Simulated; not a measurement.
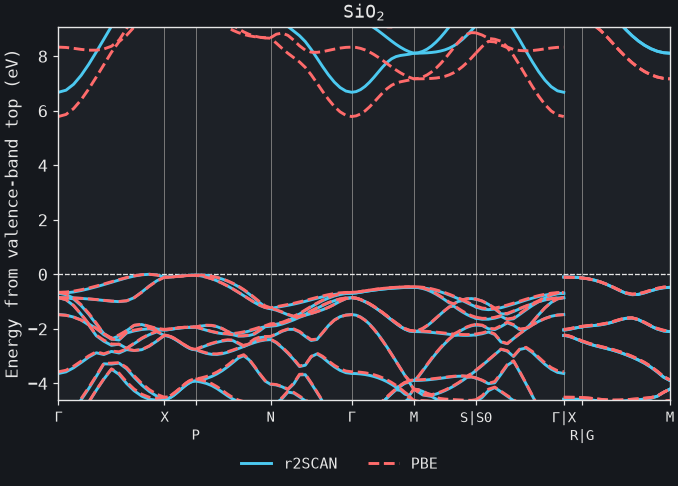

Band structures of SiO2, space group I4_1/amd, 6 atoms in the cell, by two methods on the same cell. Each is counted from its own valence-band top.

**How do the methods compare?**

r2SCAN gives a gap of 6.68 eV along the path and PBE gives a gap of 5.79 eV along the path. Over the top 3 filled bands the two differ by 0.02 eV on average.

Settings. r2SCAN: DFT r2SCAN, scalar-relativistic, plane waves, PAW, no spin polarisation, 10×10×10 k mesh, 500 eV cutoff, Gaussian smearing of 0.02 eV. PBE: DFT PBE, scalar-relativistic, plane waves, PAW, no spin polarisation, 10×10×10 k mesh, 420 eV cutoff.

The structure is an invented one, so it need not be a known or stable phase.

Time and hardware: of two timed runs behind this, the shorter took 1.8 min of wall time and the longer 2.2 min, on one thread of Intel Xeon Platinum 8259CL (Skylake/Cascade Lake). Shared hosts; development build.
